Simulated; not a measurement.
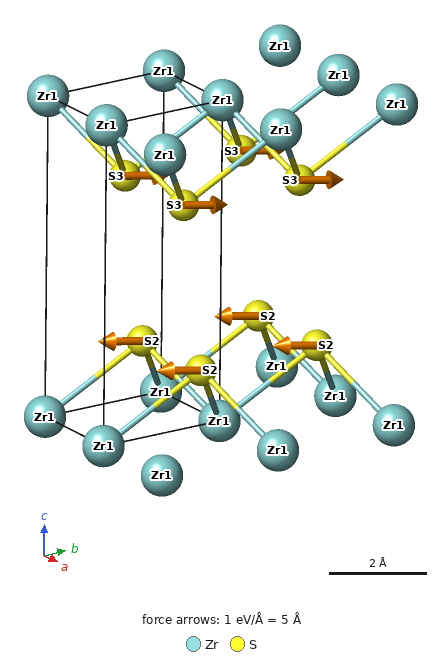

A changed version of crystalline ZrS$_{2}$ (built on the CdI2 type), with the computed forces as orange arrows. Besides, the cell is strained by +1.0 % along [1 2 1], −1.0 % along [1 2 −1], none along the third axis (volume 0.0 %). A ball-and-stick model of the cell of the calculation, repeated 2 × 2 × 1 with one cell outlined, seen slightly off an axis.

The calculation used an electronic-structure code, DFT PBE, scalar-relativistic, plane waves, PAW. Set-up: plane-wave cutoff 420 eV; k-point mesh 10 × 10 × 6; occupations gaussian; smearing width 0.05 eV; no spin polarisation.

Question: Where do the forces point?

Answer: The atoms keep their fractional coordinates. No relaxation follows. Near-neighbour distances before and after: S–Zr 2.574 → 2.562 to 2.598 Å. The space group (tolerance 0.01 Å) goes from P-3m1 (No. 164) to C2/m (No. 12). The energy rises by 1.9 meV per atom. Pressure: 0.0 GPa before, 0.0 GPa after. The principal stresses (compression positive) are 1.0 GPa along [1 2 −1], 0.4 GPa along a, −1.3 GPa roughly along [1 2 1]. The largest forces, 0.2 eV/Å, act on S2 and S3; on S2 it points along [−1 −2 0]. The gap on the k-mesh: 1.14 eV before, 1.10 eV after.

Limits of the set-up: layers or molecules are held without a dispersion correction, so any spacing between them is unreliable.

Wall time of the runs with 3 atoms in the input: PBE single point, 4.3 s; PBE cell relaxation, 31 s. They ran on 2 threads of Arm Neoverse V2. Launch command: `dft run input.yaml --threads 2 --pin off --max-ram 2662MiB --backend cpu --events-out ev --progress --plain --runs-dir out`. This isn't a like-for-like benchmark. The hosts were shared, so the times are rough. The program was a development build.
